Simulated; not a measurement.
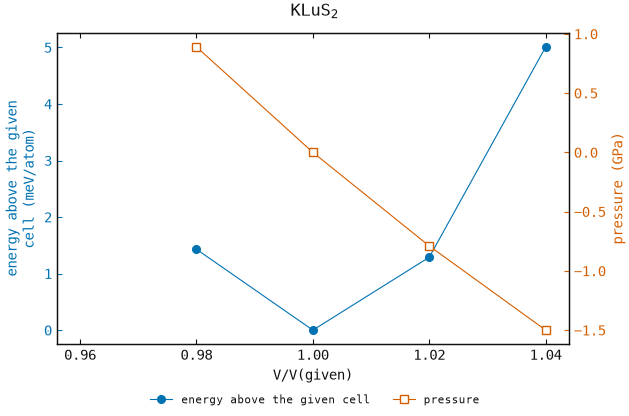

The figure shows the energy above the given cell and pressure against V/V(given) for KLuS₂, space group R-3m (No. 166) (cell built by us, not taken from a database).

Starting cell:
```cif
data_structure
_symmetry_space_group_name_H-M 'P 1'
_symmetry_Int_Tables_number 1
_cell_length_a 7.7843
_cell_length_b 7.7843
_cell_length_c 7.7843
_cell_angle_alpha 30.089
_cell_angle_beta 30.089
_cell_angle_gamma 30.089
_cell_volume 105.03
loop_
_atom_site_label
_atom_site_type_symbol
_atom_site_fract_x
_atom_site_fract_y
_atom_site_fract_z
_atom_site_occupancy
K1 K 0.50000 0.50000 0.50000 1
Lu1 Lu 0.00000 0.00000 0.00000 1
S1 S 0.26745 0.26745 0.26745 1
S2 S 0.73255 0.73255 0.73255 1
```

How it was computed, with an electronic-structure code: plane-wave density functional theory, PAW datasets, Gaussian smearing 0.05 eV: equation of state, the given zero-pressure cell scaled in volume with shape and atoms relaxed (as far as symmetry leaves them free). Level: BLYP, no spin polarisation. The state reached is without moments.

```
                setting   value
exact exchange fraction       0
          fraction rule   fixed
     exchange screening   0 1/Å
            wave cutoff  420 eV
                 k mesh   8×8×8
```

V(given) is 26.26 Å³/atom.

The point at V/V(given) 0.96 is left out of the plot. What does the calculation give there?

```csv
V/V(given),energy above the given cell (meV/atom),pressure (GPa)
0.96,5.91,1.87
```

Note: no spin-orbit coupling, which matters for these elements.

Time and hardware: 5 of the runs behind this (BLYP fixed-volume relaxation; inputs of 4 atoms) needed 7.5 to 16 s of wall time each (median 14 s), on 4 threads of Arm Neoverse V1. Launch command: `dft run input.yaml --threads 4 --pin off --max-ram 6144MiB --backend cpu --events-out ev --progress --plain --runs-dir out`. The hosts were shared, so the times are rough. The program was a development build.
